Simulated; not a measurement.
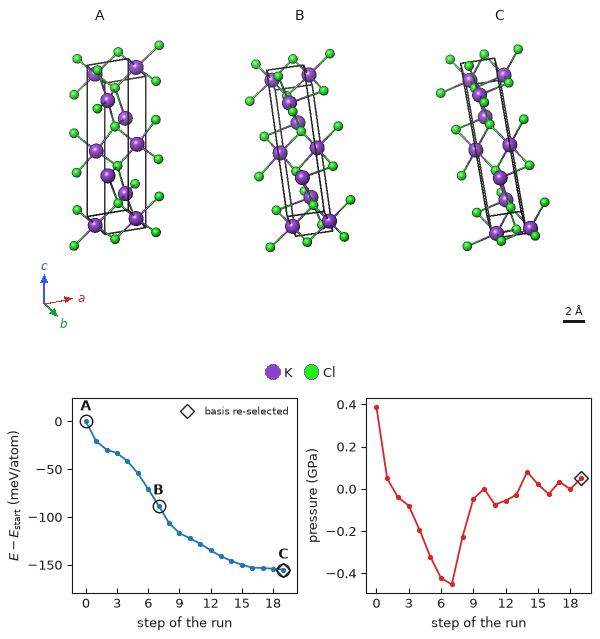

Frames of a relaxation of a crystal of KCl (a generated structure, set up in P1) (coarse preliminary run), marked on the history of the run. Style: ball-and-stick. Shown: the cell of the calculation, from a free direction.

Theory: DFT PBE, scalar-relativistic, plane waves, PAW. Set-up: plane-wave cutoff 420 eV; k-point mesh 4 × 4 × 1; occupations gaussian; smearing width 0.1 eV; no spin polarisation; cell and atoms relaxed; force threshold 0.025 eV/Å; at most 60 steps.

Q: What happens along the run?

A: The largest move relative to the cell is that of a K atom, 1.20 Å along [1 2 0]. By element the largest moves are K 1.20 Å, Cl 0.99 Å. Cell: a 4.461 → 4.386 Å (−1.7 %), b 4.560 → 4.396 Å (−3.6 %), c 16.666 → 16.886 Å (+1.3 %), α 90.0° → 97.7°, β 91.1° → 105.1°, γ 90.9° → 119.6°. Volume −23.4 %. Near-neighbour distances that change, for instance: Cl–K 5.728 → 3.219 Å, Cl–K 5.464 → 3.198 Å, Cl–K 5.408 → 3.202 Å, Cl–K 5.372 → 3.190 Å. New near contacts form: Cl–K (5.16 → 3.19 Å), Cl–K (5.33 → 3.17 Å), Cl–K (5.37 → 3.19 Å), Cl–K (5.40 → 3.20 Å). Bond angles that change, for instance: K–Cl–K 120.1° → 179.2°, K–Cl–K 118.2° → 75.3°, K–Cl–K 116.7° → 74.7°. The space group, which depends on the tolerance, stays P1 (No. 1). The energy falls by 155 meV per atom in 18 accepted moves (19 points after the start). The largest force component goes from 0.66 to 0.011 eV/Å. The pressure goes from 0.39 to 0.05 GPa. The SCF was repeated once at an unchanged geometry on a basis and grid sized afresh for the cell, which shifted the energy by 1.0 meV per atom at most. Energy changes below include the shifts from bases selected anew. From step 0 to 7: a Cl atom moves most (0.83 Å), volume −11.4 %, energy −87.9 meV per atom. From step 7 to 19: a K atom moves most (1.01 Å), volume −13.5 %, energy −67.0 meV per atom.

| step | E − E(0), meV/atom | largest force component, eV/Å | pressure, GPa | volume, Å³/atom | note |
| --- | --- | --- | --- | --- | --- |
| 0 | 0.00 | 0.6635 | 0.39 | 42.365 |  |
| 1 | -20.71 | 0.1992 | 0.05 | 42.684 |  |
| 2 | -29.54 | 0.0735 | -0.04 | 42.519 |  |
| 3 | -33.01 | 0.1177 | -0.08 | 42.111 |  |
| 4 | -41.46 | 0.1206 | -0.19 | 41.362 |  |
| 5 | -54.23 | 0.1308 | -0.32 | 40.304 |  |
| 6 | -70.55 | 0.1444 | -0.42 | 38.999 |  |
| 7 | -87.89 | 0.1539 | -0.45 | 37.518 |  |
| 8 | -106.09 | 0.1617 | -0.23 | 35.624 |  |
| 9 | -116.70 | 0.1028 | -0.05 | 34.455 |  |
| 10 | -122.16 | 0.1604 | 0.00 | 33.908 |  |
| 11 | -127.73 | 0.1606 | -0.07 | 33.621 |  |
| 12 | -134.69 | 0.1355 | -0.06 | 33.166 |  |
| 13 | -141.01 | 0.0795 | -0.03 | 32.824 |  |
| 14 | -145.82 | 0.0805 | 0.08 | 32.442 |  |
| 15 | -149.87 | 0.0675 | 0.02 | 32.492 |  |
| 16 | -152.79 | 0.0322 | -0.02 | 32.538 |  |
| 17 | -153.20 | 0.0806 | 0.03 | 32.435 |  |
| 18 | -153.97 | 0.0112 | 0.00 | 32.468 |  |
| 19 | -154.93 | 0.0112 | 0.05 | 32.468 | same geometry, new basis |

The PBE cell relaxation behind this (8 atoms in its input) needed 3.4 min of wall time on one thread of Arm Neoverse V2, with a peak memory of 0.46 GiB. The command was `dft run input.yaml --threads 1 --pin off --max-ram 2048MiB --backend cpu --events-out ev --progress --plain --runs-dir out`. The host was shared, and the program was a development build.
